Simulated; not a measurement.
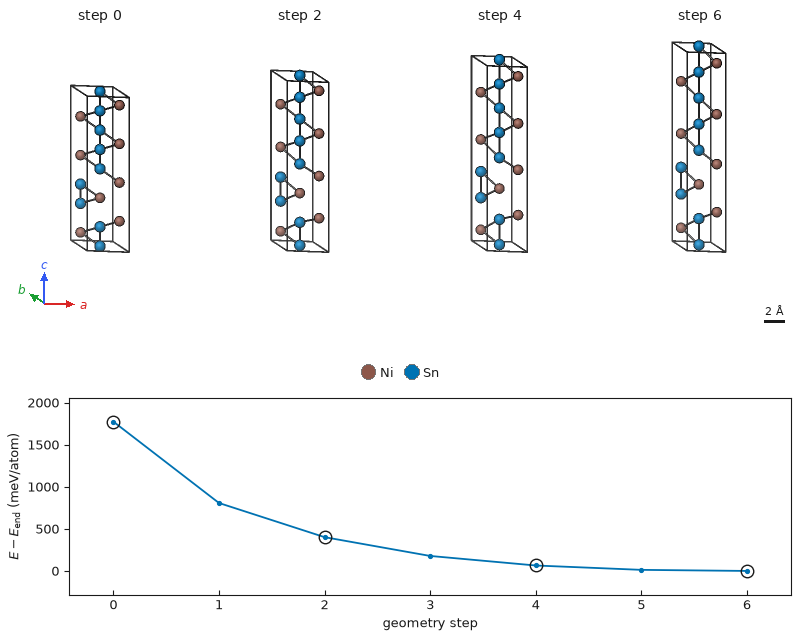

Frames of a relaxation of a crystal of NiSn (a generated structure, set up in P-6m2), marked on the history of the run. The picture is a ball-and-stick view of the cell of the calculation (origin shifted), seen slightly off an axis.

Case: stacking ABCBCBCB.

Theory: DFT PBE, scalar-relativistic, plane waves, PAW. Settings: plane-wave cutoff 420 eV; k-point mesh 12 × 12 × 2; occupations gaussian; smearing width 0.1 eV; no spin polarisation; cell and atoms relaxed; force threshold 0.01 eV/Å; at most 45 steps.

**Describe the path.**

The run was cut off at its time limit before it had confirmed the relaxation, so the last structure need not be the relaxed one. Over 6 geometry steps the energy falls by 1774 meV per atom. The largest force component goes from 19 to 0.071 eV/Å. Pressure: 44.41 GPa at the start and −1.50 GPa at the end. The largest moves relative to the cell, 0.33 Å, are those of Sn atoms. Largest moves by element: Sn 0.33 Å, Ni 0.27 Å. The volume changes by +8.2 %, with a = b 4.341 → 3.984 Å (−8.2 %), c 16.416 → 21.093 Å (+28.5 %). Some distances before and after: Sn–Sn 2.052 → 2.828 Å, Sn–Sn 2.052 → 2.784 Å, Sn–Sn 2.052 → 2.757 Å, Ni–Sn 2.708 → 2.538 Å. Among the angles between lasting bonds that change: Sn–Ni–Sn 106.5° → 94.6°, Sn–Ni–Sn 106.5° → 95.8°, Sn–Ni–Sn 106.5° → 97.1°. The space group stays P-6m2 (No. 187). From step 0 to 2: Sn atoms move most (0.28 Å), volume +7.1 %, energy −1373 meV per atom. From step 2 to 4: Sn atoms move most (0.10 Å), volume +2.2 %, energy −337 meV per atom. From step 4 to 6: Ni atoms move most (0.15 Å), volume −1.1 %, energy −64.8 meV per atom.

```tsv
step	E − E(0), meV/atom	largest force component, eV/Å	pressure, GPa	volume, Å³/atom
0	0.00	18.9616	44.41	16.747
1	-966.92	7.2640	21.22	17.504
2	-1372.88	3.6562	11.44	17.938
3	-1596.23	1.4735	6.14	18.182
4	-1709.63	0.4551	2.80	18.326
5	-1761.53	0.3969	4.95	17.510
6	-1774.43	0.0708	-1.50	18.118
```

Cost: the PBE cell relaxation behind this (16 atoms in its input) was stopped at its time limit after 5.5 min of wall time on 2 threads of AMD EPYC 9R45 (Zen 5), with a peak memory of 1.6 GiB. Launch command: `dft run input.yaml --threads 2 --pin off --max-ram 4096MiB --backend cpu --events-out ev --progress --plain --runs-dir out`. The host was shared, so the time is rough. The program was a development build.
